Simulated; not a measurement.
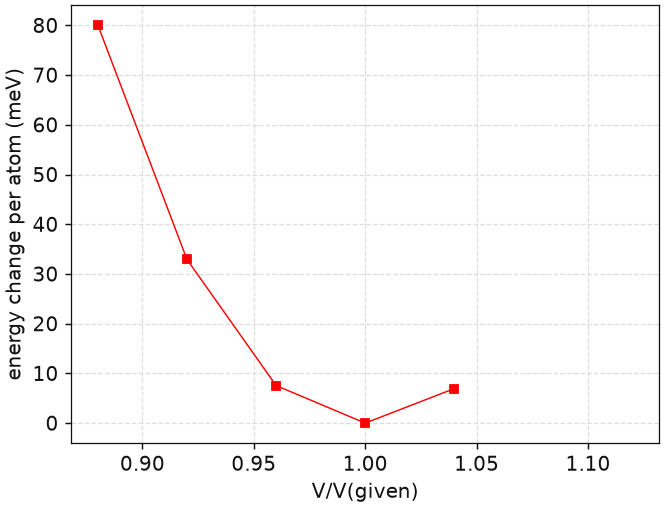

The picture above shows the energy change per atom against V/V(given) for B, space group Fm-3m (No. 225).

Cell as given: a = 2.048 Å, b = 2.048 Å, c = 2.048 Å, α = 60.00°, β = 60.00°, γ = 60.00°; 1 atom.

Method: plane-wave DFT, scalar-relativistic PAW made under PBE with cores redone for the functional, no dispersion; the given relaxed cell is scaled uniformly, energy at zero smearing counts from the unscaled cell, pressure at the given Fermi-Dirac smearing is positive in compression. Level: BLYP, no spin polarisation.

wave cutoff 420 eV; smearing width 0.1 eV; k mesh 21×21×21.

V(given) is 6.07 Å³/atom.

The points at V/V(given) 1.08 and 1.12 are left out of the plot. What values does the calculation give there?

| V/V(given) | energy change per atom (meV) |
| --- | --- |
| 1.08 | 25.66 |
| 1.12 | 53.99 |

Cost: 7 timed runs behind this (BLYP equation of state) needed 0.79 to 1.2 s of wall time each (median 0.86 s), on 2 threads of Intel Xeon Platinum 8259CL (Skylake/Cascade Lake). The hosts were shared, and the program was a development build.
